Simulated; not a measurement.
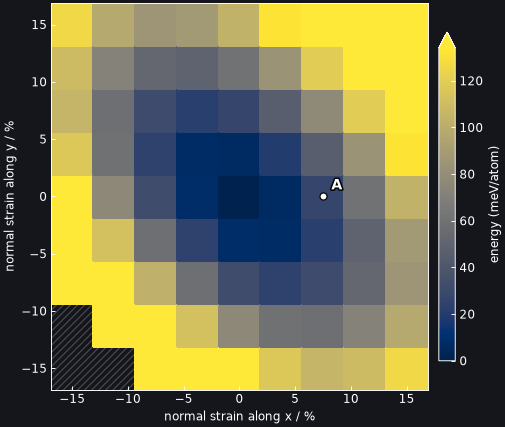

Ac (Fm-3m, No. 225; 1 atom in the cell). The energy is mapped over two homogeneous strains (x, y and z along the cube axes). First axis: normal strain along x. Second axis: normal strain along y. Nothing is relaxed (symmetry fixes all fractional coordinates). The scan uses a 9 × 9 grid; 43 points were computed and 35 follow by symmetry. At 3 points there is no value. Energies: meV/atom, counted from the lowest grid point. These are results of DFT PBE, scalar-relativistic, plane waves, PAW, not measurements. Settings: cutoff 600 eV, k-mesh 14×14×14, gaussian smearing 0.15 eV, no spin polarisation.

The picture shows one coloured cell a grid point, one colour for all values above the top of the scale, hatched blanks where no value was computed, the point A.

### Is A at rest? If not, where is it pushed?

A, at normal strain along x = 7.50 %, normal strain along y = 0.00 %, is not a stationary point. The computed force is 7.1 meV/atom for each 1 % towards smaller values of normal strain along x and 3.3 meV/atom for each 1 % towards smaller values of normal strain along y.

Run time: the run behind this took 7.5 min (wall time) on 2 threads of Arm Neoverse V2. Launch command: `dft run input.yaml --threads 2 --pin off --max-ram 5120MiB --backend cpu --events-out ev --progress --plain --runs-dir out`. The host was shared, so the time is rough. The program was a development build.
